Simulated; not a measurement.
Run report: NbN, single-point calculation (part 2 of 2)

The same run, continued: NbN (slab, 6 atoms in the cell); DFT, LDA, all-electron LAPW, scalar-relativistic, no spin polarisation; 11×11×1 k-mesh, Fermi–Dirac smearing of 0.05 eV.

Geometry of the input (Å; fractional positions):
```
3.0799  0.0000  0.0000
0.0000  3.0799  0.0000
0.0000  0.0000  20.3556
Nb 0.2500  0.2500  0.3930
N  0.7500  0.7500  0.3930
Nb 0.7500  0.7500  0.5000
N  0.2500  0.2500  0.5000
Nb 0.2500  0.2500  0.6070
N  0.7500  0.7500  0.6070
```

**Output, continued**
```
  k-point 2: bands = ["-430.4579", "-430.4579", "-430.3098", "-370.1964", "-369.3666", "-369.3666", "-339.0893", "-339.0893", "-339.0680", "-339.0680", "-339.0680", "-339.0680", "-338.9363", "-338.9363", "-338.9093", "-189.3481", "-189.3481", "-189.3281", "-189.3281", "-189.3281", "-189.3281", "-189.3281", "-189.3281", "-189.3132", "-189.3132", "-189.2078", "-189.1851", "-189.1777", "-189.1692", "-189.1692", "-51.2355", "-51.1848", "-51.1114", "-27.7434", "-27.6323", "-27.3332", "-27.3268", "-27.2421", "-27.1503", "-27.0777", "-27.0284", "-27.0009", "-11.8313", "-10.9294", "-10.5474", "-2.0463", "-1.6366", "-0.7432", "-0.6435", "-0.4901", "-0.1638", "0.1184", "0.3699", "0.4603", "2.3326", "3.1382", "3.7931", "4.1983", "4.2170", "4.4246", "5.9226", "6.0911", "6.0992", "7.1392", "7.4017", "7.4157", "8.1338", "8.1558", "8.3394"]
  k-point 20: bands = ["-430.4579", "-430.4579", "-430.3098", "-370.1964", "-369.3666", "-369.3666", "-339.0893", "-339.0893", "-339.0680", "-339.0680", "-339.0680", "-339.0680", "-338.9363", "-338.9363", "-338.9093", "-189.3481", "-189.3481", "-189.3281", "-189.3281", "-189.3281", "-189.3281", "-189.3281", "-189.3281", "-189.3132", "-189.3132", "-189.2078", "-189.1851", "-189.1777", "-189.1692", "-189.1692", "-51.1023", "-51.1020", "-51.0751", "-27.8372", "-27.8318", "-27.5836", "-27.5624", "-27.4308", "-27.4004", "-27.3280", "-27.3223", "-27.2852", "-11.8391", "-11.0186", "-10.5907", "-1.2947", "-1.2468", "-1.0736", "-0.6709", "-0.5774", "0.0012", "0.6479", "0.8673", "1.3574", "1.9237", "2.2324", "4.1366", "4.2079", "5.9425", "6.7068", "6.7325", "7.6644", "7.7544", "7.9859", "7.9864", "8.2533", "8.7799", "9.0607", "9.6850"]
--- Löwdin populations: 6 sites ---
  site symbol       q [e]
     0     Nb     40.2665
     1      N      7.6721
     2     Nb     40.3327
     3      N      7.5831
     4     Nb     40.2665
     5      N      7.6721
  spilling = 0.001439 (of n_electrons = 144.000000)
```

**File dos.tsv**
```
# E-E_F[eV]	g_bin_mean(E)[states/eV]	N(E)
# format = dft-dos/2
# fermi_ev = 4.786966
# fermi_mp_grid = 11 11 1
# fermi_mp_shift = 0 0 0
# tetrahedron_fermi_ev = 4.773492
# g_bin_mean(E): the states in a bin one row spacing wide, centred on E, divided by that spacing. States that the method places at a single energy (under output.dos.method: tetrahedron, those of a tetrahedron whose four corners have one energy) are counted whole in the row whose bin holds that energy (on the edge of two bins, in the lower row). The sum of g_bin_mean over a run of rows, times the row spacing, is the number of states from half a spacing under the first of them to half a spacing over the last (a plain sum, not the trapezoid rule).
-14.000000	0.000000e0	9.000000e1
-13.800000	0.000000e0	9.000000e1
-13.600000	0.000000e0	9.000000e1
-13.400000	0.000000e0	9.000000e1
-13.200000	0.000000e0	9.000000e1
-13.000000	0.000000e0	9.000000e1
-12.800000	0.000000e0	9.000000e1
-12.600000	0.000000e0	9.000000e1
-12.400000	0.000000e0	9.000000e1
-12.200000	0.000000e0	9.000000e1
-12.000000	0.000000e0	9.000000e1
-11.800000	0.000000e0	9.000000e1
-11.600000	0.000000e0	9.000000e1
-11.400000	0.000000e0	9.000000e1
-11.200000	0.000000e0	9.000000e1
-11.000000	0.000000e0	9.000000e1
-10.800000	0.000000e0	9.000000e1
-10.600000	0.000000e0	9.000000e1
-10.400000	0.000000e0	9.000000e1
-10.200000	0.000000e0	9.000000e1
-10.000000	0.000000e0	9.000000e1
-9.800000	0.000000e0	9.000000e1
-9.600000	0.000000e0	9.000000e1
-9.400000	0.000000e0	9.000000e1
-9.200000	0.000000e0	9.000000e1
-9.000000	0.000000e0	9.000000e1
-8.800000	0.000000e0	9.000000e1
-8.600000	3.433523e-1	9.001573e1
-8.400000	5.449972e-1	9.012259e1
-8.200000	1.112956e0	9.026548e1
-8.000000	1.438045e0	9.053291e1
-7.800000	1.788828e0	9.085361e1
-7.600000	2.562366e0	9.128319e1
-7.400000	2.935817e0	9.182560e1
-7.200000	3.295336e0	9.251646e1
-7.000000	3.161746e0	9.311375e1
-6.800000	3.287548e0	9.376515e1
-6.600000	3.517228e0	9.443561e1
-6.400000	4.753484e0	9.525407e1
-6.200000	5.999700e0	9.631086e1
-6.000000	7.670286e0	9.771551e1
-5.800000	6.771210e0	9.915827e1
-5.600000	7.598526e0	1.005915e2
-5.400000	6.312544e0	1.020103e2
-5.200000	4.616875e0	1.031255e2
-5.000000	4.032159e0	1.039345e2
-4.800000	3.896877e0	1.047549e2
-4.600000	4.167450e0	1.054927e2
-4.400000	4.268119e0	1.064154e2
-4.200000	2.938822e0	1.071463e2
-4.000000	1.516979e0	1.075701e2
-3.800000	6.715867e-1	1.077792e2
-3.600000	4.601123e-1	1.078917e2
-3.400000	3.370477e-1	1.079801e2
-3.200000	8.465625e-2	1.080000e2
-3.000000	2.498972e-1	1.080399e2
-2.800000	1.196227e0	1.081806e2
-2.600000	1.142422e0	1.084040e2
-2.400000	1.279505e0	1.086705e2
-2.200000	1.209610e0	1.089070e2
-2.000000	1.599988e0	1.091700e2
-1.800000	1.508248e0	1.095151e2
-1.600000	1.380576e0	1.097925e2
-1.400000	1.383609e0	1.100694e2
-1.200000	1.429786e0	1.103473e2
-1.000000	1.398967e0	1.106357e2
-0.800000	2.038351e0	1.109403e2
-0.600000	4.220988e0	1.116130e2
-0.400000	3.948004e0	1.124104e2
-0.200000	4.110322e0	1.132270e2
0.000000	4.294628e0	1.140577e2
0.200000	4.152677e0	1.149137e2
0.400000	4.462396e0	1.157752e2
0.600000	3.712362e0	1.166065e2
0.800000	3.486407e0	1.172655e2
1.000000	4.327875e0	1.180787e2
1.200000	6.986570e0	1.190825e2
1.400000	5.541283e0	1.204579e2
1.600000	5.008636e0	1.215479e2
1.800000	5.910486e0	1.225825e2
2.000000	8.612955e0	1.240000e2
2.200000	8.605550e0	1.258442e2
2.400000	7.817872e0	1.274353e2
2.600000	5.898618e0	1.288213e2
2.800000	4.384145e0	1.298647e2
3.000000	3.259661e0	1.306264e2
3.200000	2.170161e0	1.312200e2
3.400000	1.867787e0	1.315207e2
3.600000	2.205325e0	1.319466e2
3.800000	1.961753e0	1.323802e2
4.000000	2.214841e0	1.327813e2
4.200000	2.561675e0	1.332459e2
4.400000	3.268030e0	1.338781e2
4.600000	3.865975e0	1.345614e2
4.800000	3.128023e0	1.353343e2
5.000000	4.441180e0	1.360332e2
5.200000	3.371707e0	1.368469e2
5.400000	1.628781e0	1.373704e2
5.600000	1.009830e0	1.375605e2
5.800000	9.911804e-1	1.377682e2
6.000000	5.441355e-1	1.379298e2
6.200000	1.263374e-1	1.380000e2
6.400000	0.000000e0	1.380000e2
6.600000	0.000000e0	1.380000e2
6.800000	0.000000e0	1.380000e2
7.000000	0.000000e0	1.380000e2
7.200000	0.000000e0	1.380000e2
7.400000	0.000000e0	1.380000e2
7.600000	0.000000e0	1.380000e2
7.800000	0.000000e0	1.380000e2
8.000000	0.000000e0	1.380000e2
```

**File populations.tsv**
```
# site	symbol	l	j	q
# orbitals = lowdin
# n_electrons = 144.000000
# spilling = 0.001439
# projection_atom_Nb: 1s2 2s2 2p6 3s2 3p6 3d10 4s2 4p6 4d4 5s1
# projection_atom_N: 1s2 2s2 2p3
0	Nb	0_1S	-	1.999995
0	Nb	0_2S	-	1.999845
0	Nb	0_3S	-	1.997214
0	Nb	0_4S	-	1.949087
0	Nb	0_5S	-	0.461787
0	Nb	1_2P	-	5.999997
0	Nb	1_3P	-	5.999872
0	Nb	1_4P	-	5.983171
0	Nb	2_3D	-	9.999951
0	Nb	2_4D	-	3.875531
1	N	0_1S	-	1.996458
1	N	0_2S	-	1.515685
1	N	1_2P	-	4.159911
2	Nb	0_1S	-	1.999994
2	Nb	0_2S	-	1.999804
2	Nb	0_3S	-	1.996446
2	Nb	0_4S	-	1.935694
2	Nb	0_5S	-	0.414007
2	Nb	1_2P	-	5.999997
2	Nb	1_3P	-	5.999863
2	Nb	1_4P	-	5.984166
2	Nb	2_3D	-	9.999943
2	Nb	2_4D	-	4.002780
3	N	0_1S	-	1.995976
3	N	0_2S	-	1.465190
3	N	1_2P	-	4.121966
4	Nb	0_1S	-	1.999995
4	Nb	0_2S	-	1.999845
4	Nb	0_3S	-	1.997214
4	Nb	0_4S	-	1.949087
4	Nb	0_5S	-	0.461787
4	Nb	1_2P	-	5.999997
4	Nb	1_3P	-	5.999872
4	Nb	1_4P	-	5.983171
4	Nb	2_3D	-	9.999951
4	Nb	2_4D	-	3.875532
5	N	0_1S	-	1.996458
5	N	0_2S	-	1.515685
5	N	1_2P	-	4.159910
```

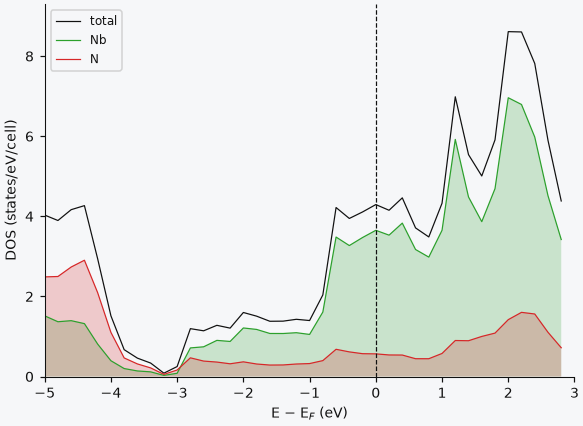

Fig. 1: Density of states (projected on atomic shells), with energies from the Fermi level. There are states at the Fermi level: a metal at this level of theory.

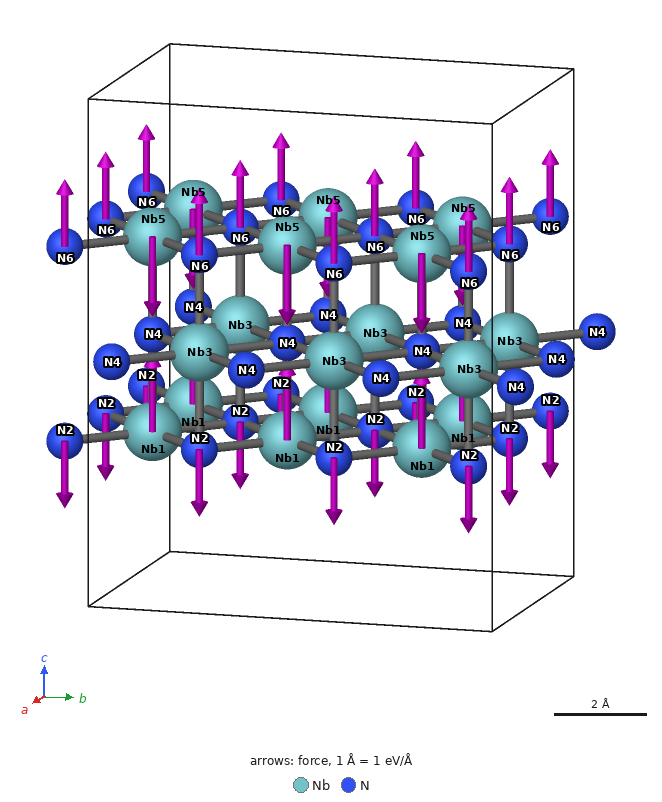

Fig. 2: Forces on the atoms as pink arrows (ball-and-stick view of the 2 × 3 repeat of the cell, with the vacuum cut short, seen slightly off an axis; bonded neighbours outside the cell are drawn too; atoms are numbered from 1 in the order of the input). The largest act on Nb1, Nb5 (1.79 eV/Å); N2, N6 (1.51 eV/Å). The geometry is not a stationary point of this energy.

The run behind this (6 atoms in its input) took 99 s (wall time) on 2 threads of Arm Neoverse V2, with a peak memory of 0.81 GiB. Launch command: `dft run input.yaml --threads 2 --pin off --max-ram 4096MiB --backend cpu --events-out ev --progress --plain --runs-dir out`. The host was shared, so the time is rough. The program was a development build.
